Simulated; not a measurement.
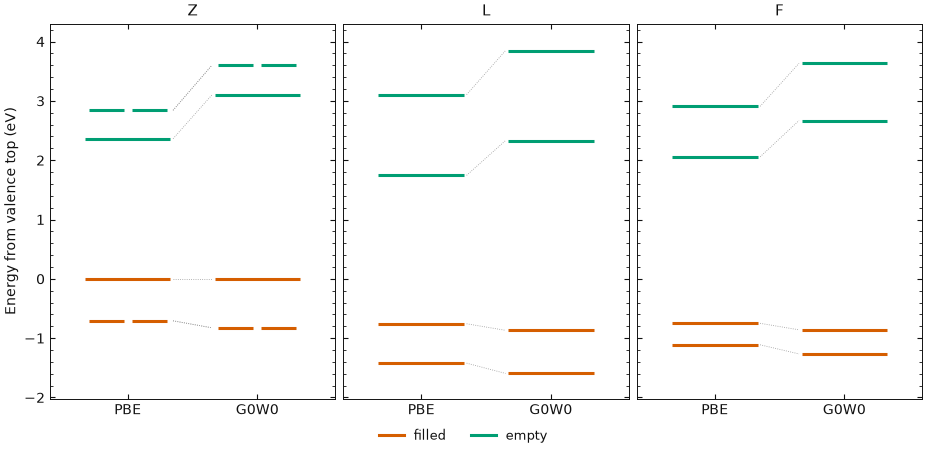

Levels at Z, L and F in PBE and in G0W0, each set counted from its own valence top. Degenerate partners of corrected states are drawn at the same energy. In reduced coordinates of the cell that was run, Z is (0.5, 0.5, 0.5), L is (0.5, 0, 0) and F is (0.5, 0.5, 0).

System: SnI2, space group R3m, 3 atoms in the primitive cell, relaxed with r2SCAN+rVV10; a = 4.313 Å, c = 22.296 Å (hexagonal axes). Starting point: PBE, built-in PAW set, no spin polarisation, no spin-orbit coupling, 4×4×4 k mesh, 420 eV cutoff, fixed occupations. Many-body step: G0W0 with empty bands 194, screening cutoff 80 eV and frequency treatment contour deformation.

Q: What does G0W0 do to the gap?

A: Over the k points that were corrected, the smallest gap goes from 1.74 eV in PBE (Z to L) to 2.33 eV in G0W0 (Z to L), a change of +0.59 eV (+34 %).

Q: Is the correction a rigid shift of the empty levels?

A: Counted from the valence top, the lowest empty level moves by +0.74 eV at Z, +0.59 eV at L and +0.61 eV at F; over the 11 points that were corrected the shifts run from +0.59 to +0.75 eV: a spread of 0.16 eV on a mean of 0.65 eV, so one scissor shift describes this level only roughly. The top filled level also moves against the valence top, by −0.13 eV at (0.25, 0.25, −0.25).

Q: What are the quasiparticle weights at the band edges?

A: The quasiparticle weight (renormalisation factor) lies between 0.74 and 0.78 for the top filled and first empty levels.

| k point | PBE direct gap (eV) | G0W0 direct gap (eV) |
| --- | --- | --- |
| Z | 2.36 | 3.10 |
| L | 2.50 | 3.20 |
| F | 2.81 | 3.53 |

The k mesh is coarse (spacing up to 0.43 Å⁻¹), so the values aren't converged. Spin-orbit coupling is left out, which matters for I and Sn. The cell was built by a generator and needn't be a form met in nature. Bands, cutoffs and mesh are finite, so these values aren't at the basis limit.

The run behind this (3 atoms in its input) took 5.1 min on 2 threads of Arm Neoverse V1, with a peak memory of 0.74 GiB. The command was `dft run input.yaml --threads 2 --pin off --max-ram 3686MiB --backend cpu --events-out ev --progress --plain --runs-dir out`. The host was shared, and the program was a development build.
